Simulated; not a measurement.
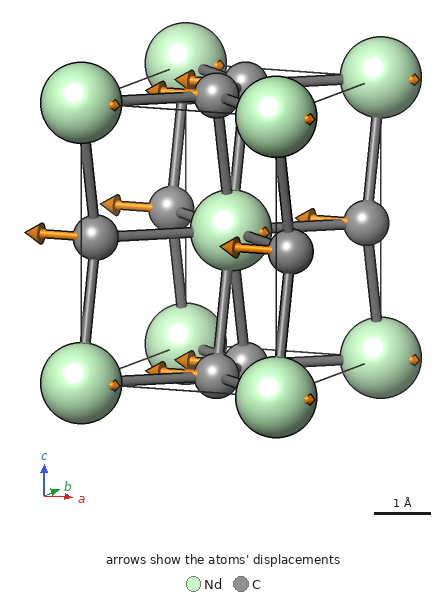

Normal modes of a crystal of NdC2 (a generated structure), space group Immm (No. 71), at the zone centre. The optical levels lie at 278, 282, 291, 332, 403, 1544 cm⁻¹. One mode is drawn. Displacements are drawn as orange arrows; their common scale and sign are arbitrary. A ball-and-stick model of the conventional cell (2 times the calculation's cell), seen slightly off an axis. Lengths and directions refer to the drawn axes.

Level of theory: DFT PBE, scalar-relativistic, plane waves, PAW. (plane-wave cutoff 420 eV; k-point mesh 16 × 16 × 16; occupations fermi dirac; smearing width 0.15 eV; no spin polarisation)

The frequencies depend somewhat on the k-mesh and the smearing.

To which level does it belong?

Answer. The level at 282 cm⁻¹. This is the B₃u mode, optical level 2 of 6, counted from below, infrared-active by symmetry. The C sublattice moves against the Nd sublattice, along a; the kinetic energy is shared as C 86 %, Nd 14 %. In this calculation the crystal has no gap, so free carriers would screen its infrared response.

Limits of the set-up: 4f states are treated without a Hubbard U.

The PBE phonon run behind this took 7.6 min on one thread of Arm Neoverse V2, with a peak memory of 1.9 GiB. Launch command: `dft run input.yaml --threads 1 --pin off --max-ram 3072MiB --backend cpu --events-out ev --progress --plain --runs-dir out`. The host was shared, so the time is rough. The program was a development build.
